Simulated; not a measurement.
System: ZrSe₃.

How it was computed, with an electronic-structure code: a formula put on the sites of a structure type, uncorrected energy per atom over the elements' standard states (H N O F Cl as gases), plane-wave PAW DFT, cell and atoms relaxed at 0 K and 0 GPa, spin start parallel or as listed, metals to 4 meV/atom. Level: PBE, no spin polarisation.

wave cutoff 420 eV.

The names give the starting types; a cell can relax into another structure.

Predict the formation energy of each starting structure type. The cases: ReO3 type; A15 type; TiAl3 (D0_22).

The lowest is A15 type, at −0.682 eV/atom; the next, ReO3 type, is 0.158 eV/atom higher.

| starting structure type | formation energy (eV/atom) | volume per atom (Å³) | final space group number |
| --- | --- | --- | --- |
| ReO3 type | −0.524 | 35.86 | 221 |
| A15 type | −0.682 | 19.73 | 223 |
| TiAl3 (D0_22) | −0.334 | 20.11 | 139 |

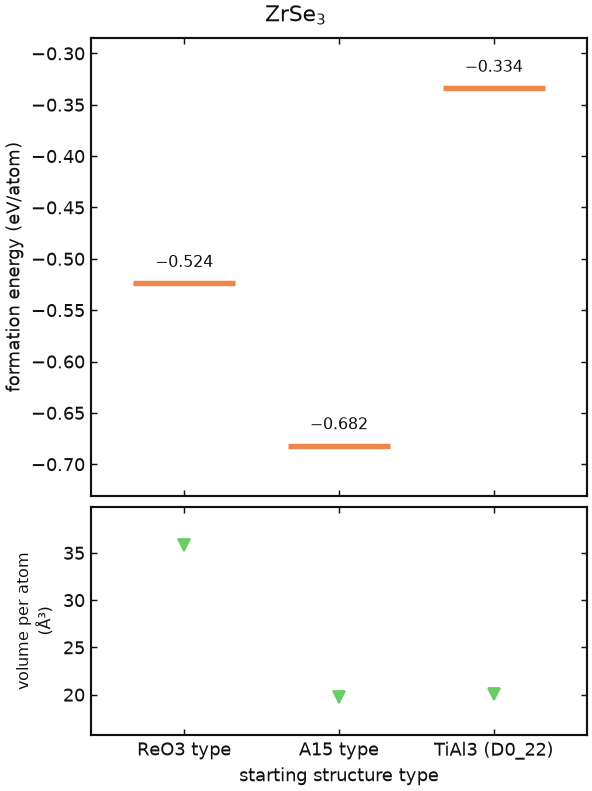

Keep in mind: no spin polarisation, a magnetic state may lie lower.

Timing: 3 timed runs behind this (PBE cell relaxation; inputs of 4 to 8 atoms) took 29 s to 2.4 min of wall time each, on one thread of Intel Xeon 6975P-C (Granite Rapids). The hosts were shared with other jobs. The program was a development build.
